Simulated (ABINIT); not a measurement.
**Ge: geometry relaxation (part 3 of 3)**

The same run, continued: Ge (Im-3m, 3 atoms in the cell); Kohn-Sham DFT of a periodic cell, LDA-PZ, spin-orbit coupling, HGH LDA, no spin polarisation (ABINIT 10.8.3); cutoff 217.69 eV, 5×5×5 k-mesh, fermi-dirac of 0.05 eV. The structure was built on a prototype by a generator; it need not be a known phase.

Geometry of the input (Å; fractional positions):
```
-2.6194  2.6194  2.6194
2.6194  -2.6194  2.6194
2.6194  2.6194  -2.6194
Ge 0.5000  0.0000  0.5000
Ge 0.5000  0.5000  0.0000
Ge -0.0000  0.5000  0.5000
```

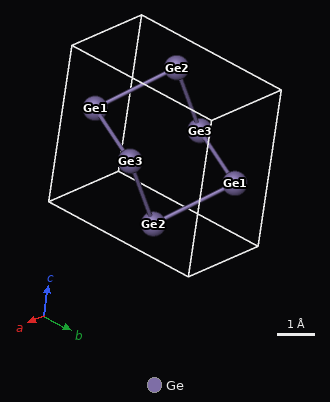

The geometry at step 2 of the log (ball-and-stick view of the cell of the calculation, seen slightly off an axis; atoms are numbered from 1 in the order of the input).

What the program printed, continued:
```
 cartesian forces (hartree/bohr) at end:
    1     -0.00000000000000    -0.00000000000000    -0.00000000000000
    2     -0.00000000000000    -0.00000000000000    -0.00000000000000
    3     -0.00000000000000    -0.00000000000000    -0.00000000000000
 frms,max,avg= 0.0000000E+00 0.0000000E+00   0.000E+00  0.000E+00  0.000E+00 h/b

 cartesian forces (eV/Angstrom) at end:
    1     -0.00000000000000    -0.00000000000000    -0.00000000000000
    2     -0.00000000000000    -0.00000000000000    -0.00000000000000
    3     -0.00000000000000    -0.00000000000000    -0.00000000000000
 frms,max,avg= 0.0000000E+00 0.0000000E+00   0.000E+00  0.000E+00  0.000E+00 e/A
 length scales=  8.310495791004  8.310495791004  8.310495791004 bohr
              =  4.397724980921  4.397724980921  4.397724980921 angstroms
 Fermi (or HOMO) energy (hartree) =   0.16557   Average Vxc (hartree)=  -0.33221
 Eigenvalues (hartree) for nkpt=  10  k points:
 kpt#   1, nband= 20, wtk=  0.00800, kpt=  0.0000  0.0000  0.0000 (reduced coord)
  -0.30489   -0.30489    0.01038    0.01038    0.01038    0.01038    0.05680    0.05680
   0.05680    0.05680    0.06211    0.06211    0.19995    0.19995    0.20152    0.20152
   0.20152    0.20152    0.31836    0.31836
      occupation numbers for kpt#   1
   1.00000    1.00000    1.00000    1.00000    1.00000    1.00000    1.00000    1.00000
   1.00000    1.00000    1.00000    1.00000    0.00000    0.00000    0.00000    0.00000
   0.00000    0.00000    0.00000    0.00000
 prteigrs : prtvol=0 or 1, do not print more k-points.

--- !EnergyTerms
iteration_state     : {dtset: 1, itime: 5, icycle: 1, }
comment             : Components of total free energy in Hartree
kinetic             :  4.43365205681154E+00
hartree             :  6.25023892738991E-01
xc                  : -3.43863846484616E+00
Ewald energy        : -1.24953848485666E+01
psp_core            :  5.97132857683503E-01
local_psp           : -2.80509296921247E+00
non_local_psp       :  1.19337946952662E+00
internal            : -1.18899280058646E+01
'-kT*entropy'       : -3.42675470877655E-04
total_energy        : -1.18902706813354E+01
total_energy_eV     : -3.23550748079082E+02
band_energy         : -4.10450023654263E-01
...

 Cartesian components of stress tensor (hartree/bohr^3)
  sigma(1 1)=  8.13039233E-08  sigma(3 2)=  0.00000000E+00
  sigma(2 2)=  8.13039233E-08  sigma(3 1)=  0.00000000E+00
  sigma(3 3)=  8.13039233E-08  sigma(2 1)=  0.00000000E+00

-Cartesian components of stress tensor (GPa)         [Pressure= -2.3920E-03 GPa]
- sigma(1 1)=  2.39204401E-03  sigma(3 2)=  0.00000000E+00
- sigma(2 2)=  2.39204401E-03  sigma(3 1)=  0.00000000E+00
- sigma(3 3)=  2.39204401E-03  sigma(2 1)=  0.00000000E+00

== END DATASET(S) ==============================================================
================================================================================

 -outvars: echo values of variables after computation  --------
            acell      8.3104957910E+00  8.3104957910E+00  8.3104957910E+00 Bohr
           etotal     -1.1890270681E+01
            fcart     -0.0000000000E+00 -0.0000000000E+00 -0.0000000000E+00
                      -0.0000000000E+00 -0.0000000000E+00 -0.0000000000E+00
                      -0.0000000000E+00 -0.0000000000E+00 -0.0000000000E+00
            rprim     -5.7735026919E-01  5.7735026919E-01  5.7735026919E-01
                       5.7735026919E-01 -5.7735026919E-01  5.7735026919E-01
                       5.7735026919E-01  5.7735026919E-01 -5.7735026919E-01
           strten      8.1303923315E-08  8.1303923315E-08  8.1303923315E-08
                       0.0000000000E+00  0.0000000000E+00  0.0000000000E+00
           xangst      9.4057538580E-17  2.5390277016E+00  1.4094435072E-16
                      -6.3138000717E-17  1.2497707644E-16  2.5390277016E+00
                       2.5390277016E+00  9.4057538580E-17 -9.4057538580E-17
             xred      5.0000000000E-01  1.2177707964E-17  5.0000000000E-01
                       5.0000000000E-01  5.0000000000E-01  1.2177707964E-17
                       1.2177707964E-17  5.0000000000E-01  5.0000000000E-01
 Calculation completed.
```

Trajectory as extended XYZ (Å, eV, eV/Å), 5 frames, from step=0 to step=4:
```
3
Lattice="-2.6194 2.6194 2.6194 2.6194 -2.6194 2.6194 2.6194 2.6194 -2.6194" Properties=species:S:1:pos:R:3:forces:R:3 step=0 energy=-323.44505
Ge    0.0000    2.6194    0.0000    0.0000   0.0000   0.0000
Ge    0.0000    0.0000    2.6194    0.0000   0.0000   0.0000
Ge    2.6194    0.0000    0.0000    0.0000   0.0000   0.0000
3
Lattice="-2.6062 2.6062 2.6062 2.6062 -2.6062 2.6062 2.6062 2.6062 -2.6062" Properties=species:S:1:pos:R:3:forces:R:3 step=1 energy=-323.47676
Ge    0.0000    2.6062    0.0000    0.0000   0.0000   0.0000
Ge    0.0000    0.0000    2.6062    0.0000   0.0000   0.0000
Ge    2.6062    0.0000    0.0000    0.0000   0.0000   0.0000
3
Lattice="-2.5159 2.5159 2.5159 2.5159 -2.5159 2.5159 2.5159 2.5159 -2.5159" Properties=species:S:1:pos:R:3:forces:R:3 step=2 energy=-323.54162
Ge    0.0000    2.5159    0.0000    0.0000   0.0000   0.0000
Ge    0.0000    0.0000    2.5159    0.0000   0.0000   0.0000
Ge    2.5159    0.0000    0.0000    0.0000   0.0000   0.0000
3
Lattice="-2.5398 2.5398 2.5398 2.5398 -2.5398 2.5398 2.5398 2.5398 -2.5398" Properties=species:S:1:pos:R:3:forces:R:3 step=3 energy=-323.55074
Ge    0.0000    2.5398    0.0000    0.0000   0.0000   0.0000
Ge    0.0000    0.0000    2.5398    0.0000   0.0000   0.0000
Ge    2.5398    0.0000    0.0000    0.0000   0.0000   0.0000
3
Lattice="-2.5390 2.5390 2.5390 2.5390 -2.5390 2.5390 2.5390 2.5390 -2.5390" Properties=species:S:1:pos:R:3:forces:R:3 step=4 energy=-323.55075
Ge    0.0000    2.5390    0.0000    0.0000   0.0000   0.0000
Ge    0.0000    0.0000    2.5390    0.0000   0.0000   0.0000
Ge    2.5390    0.0000    0.0000    0.0000   0.0000   0.0000
```

Results in brief:

| quantity | value |
| --- | --- |
| outcome | converged |
| space group (tolerance 0.01 Å) | Im-3m (229) |
| electrons treated | 12 |
| free energy | −323.5507 eV |
| Fermi energy | 4.505 eV |
| gap on the k-point mesh | none (metallic) |
| pressure | 0.00 GPa |
| final volume | 65.47 Å³ |
| largest force (length of the vector) at the end | under 0.001 eV/Å |
| final cell | a = 4.398 Å, b = 4.398 Å, c = 4.398 Å, α = 109.47°, β = 109.47°, γ = 109.47° |
| hardware | 1 thread of AMD EPYC (Zen 3), 192 GiB of memory available, shared host |
| wall time | 35 s |
| peak memory | 0.06 GiB |

Remarks:

Points of doubt noted for this run: cutoff too low for stress.
